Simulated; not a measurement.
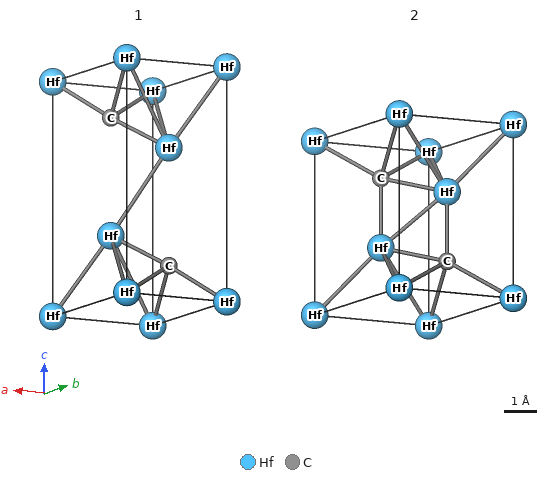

Two geometries of a crystal of Hf$_{3}$C$_{2}$ (built on the A-type sesquioxide_164 type) (coarse preliminary run), drawn at one scale. One is the start of a relaxation, the other its converged end. The picture is a ball-and-stick view of the cell of the calculation, seen from a free direction.

Computed with DFT PBE, scalar-relativistic, plane waves, PAW. (plane-wave cutoff 420 eV; k-point mesh 6 × 6 × 4; occupations gaussian; smearing width 0.1 eV; no spin polarisation; cell and atoms relaxed; force threshold 0.04 eV/Å; at most 70 steps)

Question: Which one is relaxed?

Answer: Structure 1 is the relaxed one. Case: anti-A-type sesquioxide type (P-3m1, No. 164). The largest moves relative to the cell, 0.56 Å, are those of C atoms. Largest moves by element: C 0.56 Å, Hf 0.25 Å. The volume changes by +3.9 %, with a = b 3.770 → 3.306 Å (−12.3 %), c 5.865 → 7.920 Å (+35.0 %). Near-neighbour distances that change, for instance: C–Hf 2.346 → 3.982 Å, Hf–Hf 2.762 → 3.393 Å, Hf–Hf 3.770 → 3.306 Å, C–Hf 2.608 → 2.356 Å. Near contacts open: C–Hf (2.35 → 3.98 Å). Bond angles that change, for instance: Hf–C–Hf 112.3° → 95.0°, Hf–C–Hf 163.1° → 175.8°, Hf–C–Hf 75.9° → 87.9°. The space group stays P-3m1 (No. 164). Over 10 accepted moves (12 points after the start) the energy falls by 694 meV per atom. Largest force component: 2.5 eV/Å at the start, 0.019 eV/Å at the end. The pressure goes from 4.13 to −0.31 GPa. The SCF was repeated twice at an unchanged geometry on a basis and grid sized afresh for the cell, which shifted the energy by 46.5 meV per atom at most.

Timing: the PBE cell relaxation behind this (5 atoms in its input) took 1.7 min of wall time on one thread of Arm Neoverse V1, with a peak memory of 0.39 GiB. Command: `dft run input.yaml --threads 1 --pin off --max-ram 2560MiB --backend cpu --events-out ev --progress --plain --runs-dir out`. The host was shared with other jobs. The program was a development build.
